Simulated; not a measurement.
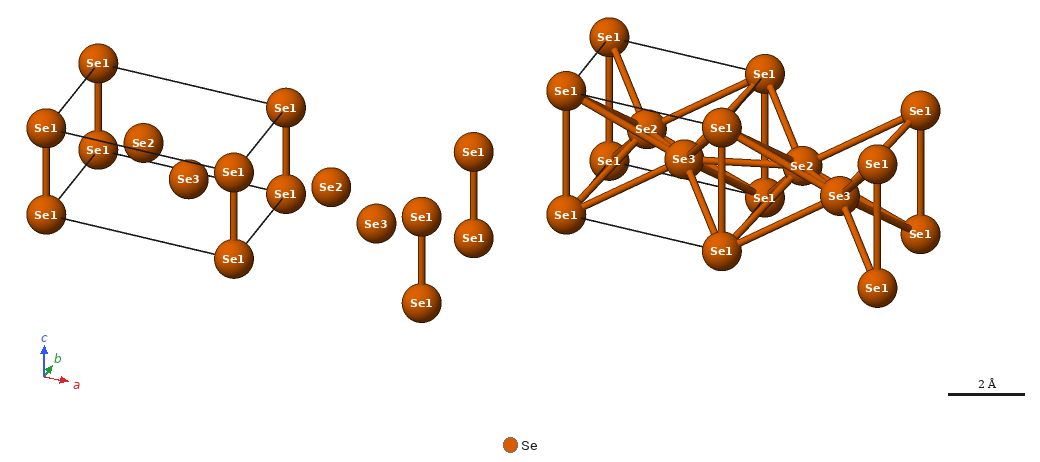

Two geometries of solid Se (built on the omega_191 type) (coarse preliminary run), drawn at one scale. One is the start of a relaxation, the other its converged end. A ball-and-stick model of the cell of the calculation, repeated 2 × 1 × 1 with one cell outlined, seen slightly off an axis.

The calculation used DFT PBE, scalar-relativistic, plane waves, PAW. Set-up: plane-wave cutoff 420 eV; k-point mesh 6 × 6 × 6; occupations gaussian; smearing width 0.1 eV; no spin polarisation; cell and atoms relaxed; force threshold 0.04 eV/Å; at most 70 steps.

Which one is relaxed?

Answer. The left one is the relaxed one. Case: omega type (P6/mmm, No. 191). The atoms keep their places relative to the cell (all moves are under 0.005 Å). The volume changes by +1.6 %, with a = b 5.574 → 6.725 Å (+20.6 %), c 3.417 → 2.386 Å (−30.2 %). Among the contacts that change: Se1–Se1 3.417 → 2.386 Å, Se2–Se3 3.218 → 3.882 Å, Se1–Se2 3.644 → 4.062 Å. The space group stays P6/mmm (No. 191). The energy falls by 2.221 eV per cell of the calculation in 17 accepted moves (19 points after the start). All forces vanish by symmetry, so only the cell relaxes. Pressure: −10.51 GPa at the start and 0.08 GPa at the end. At 2 points the geometry stayed and the basis and grid were re-selected for the new cell (energy shift of 17.9 meV per cell of the calculation at most each time). The run took roughly 40 core-seconds on a shared host.
